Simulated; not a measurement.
```
Ir O
1.0
     4.80486    0.00000    0.00000
     0.00000    4.80486    0.00000
     0.00000    0.00000    4.80486
Ir O
4 6
Direct
  0.25000 0.25000 0.25000
  0.25000 0.75000 0.75000
  0.75000 0.75000 0.25000
  0.75000 0.25000 0.75000
  0.50000 0.00000 0.00000
  0.50000 0.00000 0.50000
  0.00000 0.50000 0.00000
  0.50000 0.50000 0.00000
  0.00000 0.50000 0.50000
  0.00000 0.00000 0.50000
```

Space group Pn-3m; a generated structure, not necessarily the stable one; computed pressure about −6 GPa in this cell; computed without spin polarisation.

Method: DFT r2SCAN, scalar-relativistic, plane waves, PAW.

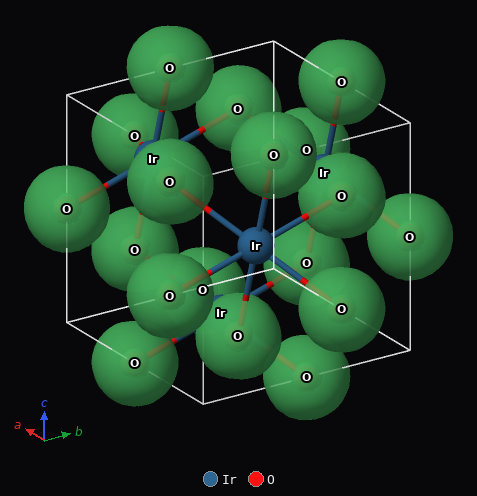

Ir2O3. Isosurface of the electron localisation function at 0.6 (green), seen at an oblique angle. Only the valence region is drawn (cores and ρ < 0.01 e/Å³ removed). Sticks mark near contacts.

Core electrons are frozen (PAW), and the valence fields are smoothed inside the atomic spheres.

What do the ELF domains correspond to?

Answer. At this value the surface marks out six regions wrapped around O (the valence shell of each), counted in one cell of 10 atoms. Regions shared between cells count once.

Values along some short contacts:
Ir–O (2.08 Å): the ELF peaks at about 0.85 in the valence shell of O, 0.7 Å from its nucleus, and is about 0.15 at the midpoint; no localised pair shows between them.

Which way does charge flow, and how much by Bader's partition?

Answer. Electrons move from Ir towards O. Bader charges: Ir +1.39 and O −0.93 e.

The r2SCAN single point behind this (10 atoms in its input) took 3.5 min of wall time on one thread of Arm Neoverse V1, with a peak memory of 0.87 GiB. The command was `dft run input.yaml --threads 1 --pin off --max-ram 2560MiB --backend cpu --events-out ev --progress --plain --runs-dir out`. The host was shared, and the program was a development build.
